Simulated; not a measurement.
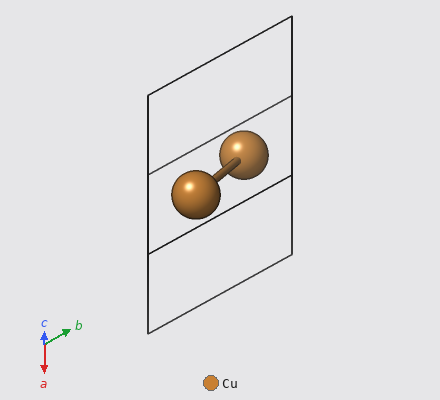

Cu (P6_3/mmc, No. 194): the input geometry of an electronic-structure calculation (not necessarily at equilibrium); the starting structure was generated, so it need not be a known form of this composition.

```xyz
2
Lattice="2.4861 0.0000 0.0000 -1.2431 2.1530 0.0000 0.0000 0.0000 4.0730" Properties=species:S:1:pos:R:3 pbc="T T T"
Cu    0.0000    1.4354    1.0183
Cu    1.2431    0.7177    3.0548
```

### What will a Z-contrast image along [102] show? Simulated incoherent Z contrast: every atom adds Z^1.7 spread by a probe of 0.50 Å full width; channelling and multiple scattering are left out. A slight drift was added.

The columns repeat on a rectangular net of 1.19 × 2.15 Å (plane group p2mg). All columns are alike (Cu). The shortest distance between visible columns is 0.93 Å in projection. Along the beam the structure repeats every 8.52 Å (by the cell; the image doesn't show it).

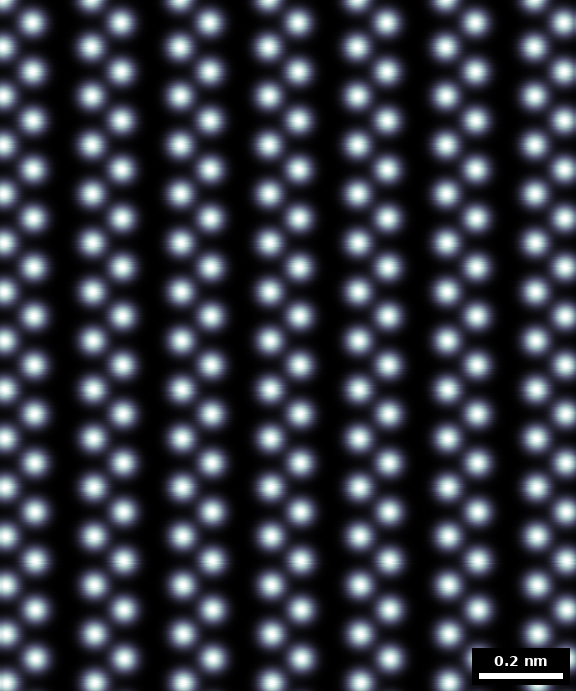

The simulated image.

Run time: the calculation behind this (2 atoms in its input) took 4.1 s (wall time) on 2 threads (processor not recorded). The program was a development build.
